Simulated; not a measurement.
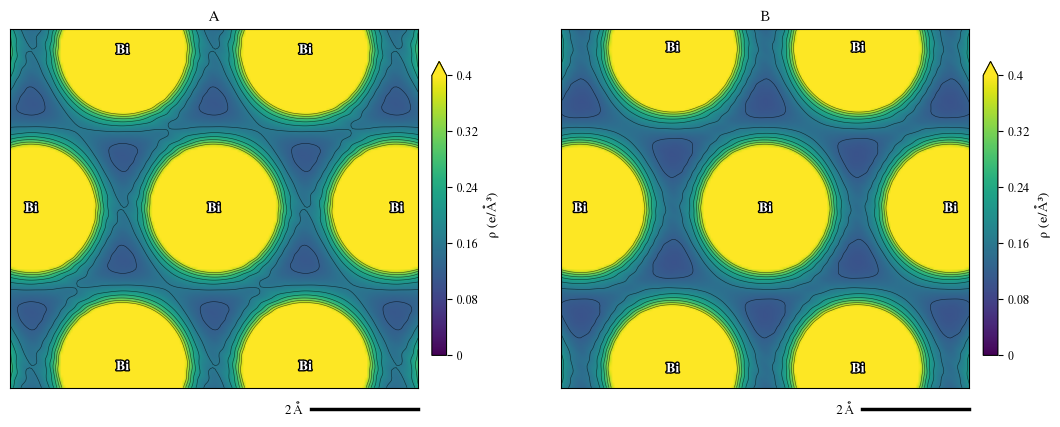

Bi. The valence electron density of two cells that differ in size, on the (001) plane of each (indices in the axes of the calculation cell), at one length scale and on one colour scale; one has 28.3 and the other 29.5 Å³ an atom.

Level of theory: DFT, LDA (PW92), plane waves (420 eV) with PAW, scalar-relativistic.

The density is the valence pseudo-density of a PAW calculation; it isn't the true density close to the nuclei.

The larger cell:

```yaml
crystal:
  lattice:
    - [3.44334, 0.00000, 0.00000]
    - [-1.72167, 2.98202, 0.00000]
    - [0.00000, 0.00000, 11.47525]
  atoms:
    - { symbol: Bi, position: [0.00000, 0.00000, 0.00000] }
    - { symbol: Bi, position: [0.00000, 0.00000, 0.50000] }
    - { symbol: Bi, position: [0.33333, 0.66667, 0.25000] }
    - { symbol: Bi, position: [0.66667, 0.33333, 0.75000] }
```

The smaller cell: a = 3.397 Å, b = 3.397 Å, c = 11.320 Å, α = 90.00°, β = 90.00°, γ = 120.00°.

### Which panel shows the smaller cell, and what does the compression change?

Panel A is the smaller cell, by 4 % in volume. From the larger cell to the smaller, the shortest Bi–Bi contact goes from 3.44 to 3.40 Å, and the density at its midpoint from 0.14 to 0.16 e/Å³; the pressure goes from −0.2 to 2.7 GPa.

Timing: two timed runs behind this (inputs of 4 atoms) took 8.4 s of wall time each, on 2 threads of Arm Neoverse N1. The hosts were shared, and the program was a development build.
